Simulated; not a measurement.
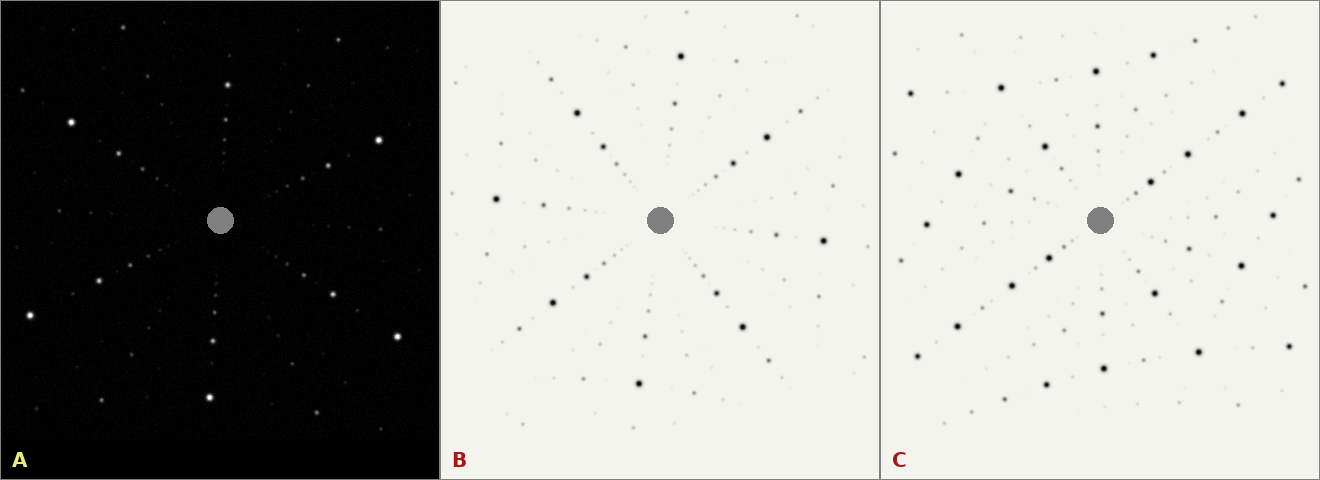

Simulated back-reflection Laue patterns (white X-rays, 0.45 to 2.2 Å, flat plate covering ±45° about the beam, kinematic intensities, seen from the source). Crystal: P, space group Fm-3m (No. 225), a = 4.063 Å. Structure: coordinates from a relaxation with DFT, BLYP, plane waves (420 eV) with PAW, scalar-relativistic; the starting structure was generated, so it need not be a known form of this composition.

| atom | site | symmetry | x | y | z |
| --- | --- | --- | --- | --- | --- |
| P | 4a | m-3m | 0.0000 | 0.0000 | 0.0000 |

Question: The directions [001], [110], [111] point towards the source, in some order. Which is which?

Answer: A: [111], symmetry 3m (a threefold axis with three mirror lines). B: [001], symmetry 4mm (a fourfold axis with mirror lines). C: [110], symmetry 2mm (a twofold axis with two mirror lines). The Laue class is m-3m.

Cost: the BLYP relaxation behind this needed 3 s of wall time on 2 threads of Intel Xeon Platinum 8488C (Sapphire Rapids). The host was shared, and the program was a development build.
